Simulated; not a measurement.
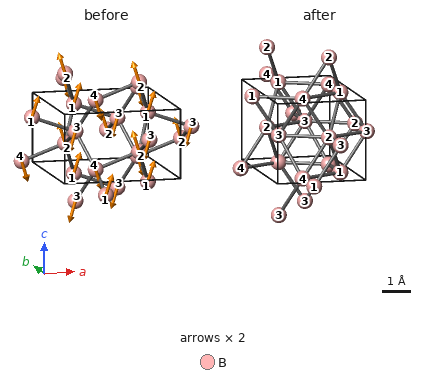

The structure of solid B (a generated structure, set up in C222_1) (coarse preliminary run) before (left) and after (right) a relaxation, at one scale. The orange arrows give the displacements (the part carried along by the change of the cell is left out), magnified 2 times.

The picture is a ball-and-stick view of the conventional cell (2 times the calculation's cell), seen slightly off an axis. Lengths and directions refer to the drawn axes.

Level of theory: DFT PBE, scalar-relativistic, plane waves, PAW. Set-up: plane-wave cutoff 420 eV; k-point mesh 6 × 6 × 6; occupations gaussian; smearing width 0.1 eV; no spin polarisation; cell and atoms relaxed; force threshold 0.04 eV/Å; at most 70 steps.

Question: Describe what moved and what it gained.

Answer: The energy falls by 865 meV per atom in 17 accepted moves (21 points after the start). Largest force component: 0.48 eV/Å at the start, 0.001 eV/Å at the end. The pressure goes from 38.63 to 0.01 GPa. The line search rejected the trial steps at points 11, 15 of the run, counted from 0. At 2 points the geometry stayed and the basis and grid were re-selected for the new cell (energy shift of 9.1 meV per atom at most each time). The largest moves relative to the cell, 0.42 Å, are those of B1, B2, B3 and B4. B2 goes along [−1 0 3]. The drawn cell changes as follows: a 4.392 → 3.335 Å (−24.1 %), b 4.755 → 5.297 Å (+11.4 %), c 2.591 → 2.982 Å (+15.1 %); the volume changes by −2.7 %. Some distances before and after: B1–B3 2.586 → 1.796 Å, B1–B4 2.457 → 1.901 Å, B1–B2 1.646 → 1.871 Å, B1–B4 (another image) 1.675 → 1.735 Å. New near contacts form: B1–B3 (2.59 → 1.80 Å), B2–B4 (2.59 → 1.80 Å). Bond angles that change, for instance: B1–B2–B4 92.6° → 62.4°, B1–B2–B3 143.1° → 119.2°, B1–B2–B4 125.6° → 149.3°. The space group (tolerance 0.01 Å) goes from C222_1 (No. 20) to Cmcm (No. 63).

Limits of the set-up: the k-point mesh may be coarse for a cell with partly filled bands.

Timing: the PBE cell relaxation behind this (4 atoms in its input) took 2 min of wall time on one thread of AMD EPYC (Zen 3), with a peak memory of 0.32 GiB. Launch command: `dft run input.yaml --threads 1 --pin off --max-ram 2560MiB --backend cpu --events-out ev --progress --plain --runs-dir out`. The host was shared with other jobs. The program was a development build.
